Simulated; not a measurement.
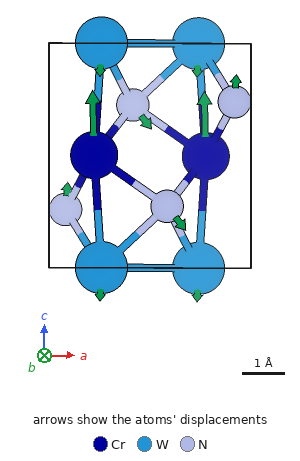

One vibrational mode of crystalline CrWN2 (a generated structure) at the zone centre. The green arrows give the relative displacements of the atoms. Style: ball-and-stick. Shown: the cell of the calculation, along the b axis.

Theory: DFT PBE, scalar-relativistic, plane waves, PAW. Settings: plane-wave cutoff 420 eV; k-point mesh 8 × 16 × 8; occupations fermi dirac; smearing width 0.15 eV; no spin polarisation.

The frequencies depend somewhat on the k-mesh and the smearing.

Describe the mode and give its frequency.

Answer. This is the B_u mode at 335 cm⁻¹, optical level 9 of 21, counted from below, infrared-active by symmetry. The kinetic energy is shared as Cr 74 %, W 21 %, N 5 %. In this calculation the crystal has no gap, so free carriers would screen its infrared response.

Limits of the set-up: an element that often carries a moment was run without spin polarisation.

The PBE phonon run behind this took 13 min of wall time on 4 threads of Arm Neoverse N1, with a peak memory of 3.6 GiB. The host was shared, so the time is rough. The program was a development build.
